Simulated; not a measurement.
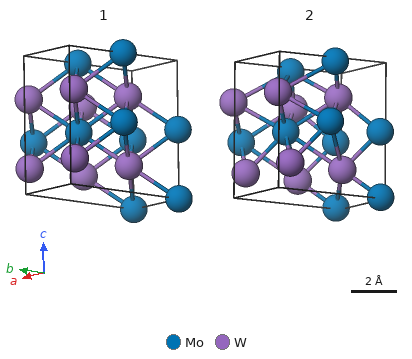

Two geometries of solid MoW (a generated structure, set up in P1) (coarse preliminary run), drawn at one scale. One is the start of a relaxation, the other its converged end. Style: ball-and-stick. Shown: the cell of the calculation, repeated 2 × 1 × 1 with one cell outlined, from a free direction.

Computed with an electronic-structure code, DFT PBE, scalar-relativistic, plane waves, PAW. Set-up: plane-wave cutoff 420 eV; k-point mesh 8 × 4 × 4; occupations gaussian; smearing width 0.2 eV; no spin polarisation; cell and atoms relaxed; force threshold 0.025 eV/Å; at most 60 steps.

### Which of the two is the end point?

Structure 1 is the relaxed one. The atom that moves furthest relative to the cell is a W atom (0.39 Å roughly along [3 1 0]). Largest moves by element: W 0.39 Å, Mo 0.27 Å. The drawn cell changes as follows: a 3.110 → 3.174 Å (+2.1 %), b 6.229 → 6.345 Å (+1.9 %), c 6.251 → 6.346 Å (+1.5 %), α 92.7° → 90.0°, β 90.7° → 90.0°, γ 89.3° → 90.0°; the volume changes by +5.7 %. Near-neighbour distances that change, for instance: Mo–W 2.153 → 2.746 Å, Mo–W 2.293 → 2.748 Å, Mo–W 3.153 → 2.748 Å, Mo–Mo 2.811 → 3.173 Å. The space group (tolerance 0.01 Å) goes from P1 (No. 1) to Pm-3m (No. 221). The energy falls by 719 meV per atom in 3 accepted moves (4 points after the start). The largest force component goes from 7.5 to 0.0068 eV/Å. Pressure: 34.76 GPa at the start and 0.01 GPa at the end. The SCF was repeated once at an unchanged geometry on a basis and grid sized afresh for the cell, which shifted the energy by 0.3 meV per atom at most. The run took 2 min on 1 thread of Intel(R) Xeon(R) 6975P-C (Granite Rapids) (shared host), peak memory 0.69 GiB.
